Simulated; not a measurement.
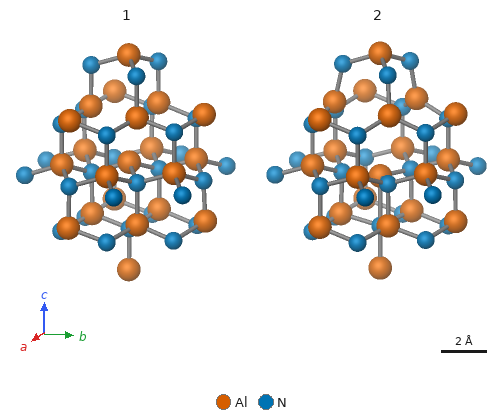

Two geometries of a defect cell of composition Al$_{48}$N$_{47}$ (cell charge +3), drawn at one scale. One is the start of a relaxation, the other its converged end. The picture is a ball-and-stick view of the atoms within 5.0 Å of the atom that moves most (axes of the cell of the calculation (origin shifted)), seen slightly off an axis.

The calculation used DFT, PBEsol, PAW, plane waves. Settings: plane-wave cutoff 420 eV; k-point mesh 1 × 1 × 1; mesh shifted by (0.25, 0.25, 0.25); no spin polarisation; atoms relaxed in a fixed cell; force threshold 0.03 eV/Å; at most 80 steps.

Which of the two is the end point?

Answer. Structure 2 is the relaxed one. The atom that moves furthest is an Al atom (0.64 Å along −c). By element the largest moves are Al 0.64 Å, N 0.13 Å. The cell stays as it was. Near-neighbour distances that change, for instance: Al–N 3.079 → 2.314 Å, Al–N 1.928 → 1.810 Å, Al–N 1.921 → 1.832 Å, Al–N 1.894 → 1.815 Å. New near contacts form, among them: Al–N (3.08 → 2.31 Å). Bond angles that change, for instance: Al–N–Al 107.6° → 90.7°, Al–N–Al 105.8° → 90.7°, N–Al–N 106.4° → 117.7°. After 6 geometry steps the energy has fallen by 3.340 eV per cell of the calculation. Largest force component: 1.5 eV/Å at the start, 0.014 eV/Å at the end. Cost: 8.9 s on 1 × NVIDIA GB300 Max-Q with 8 threads of Arm Neoverse-V2, peak memory 2 GiB.

Limits of the set-up: the cell is charged, on a uniform background, and energies carry no finite-size correction.
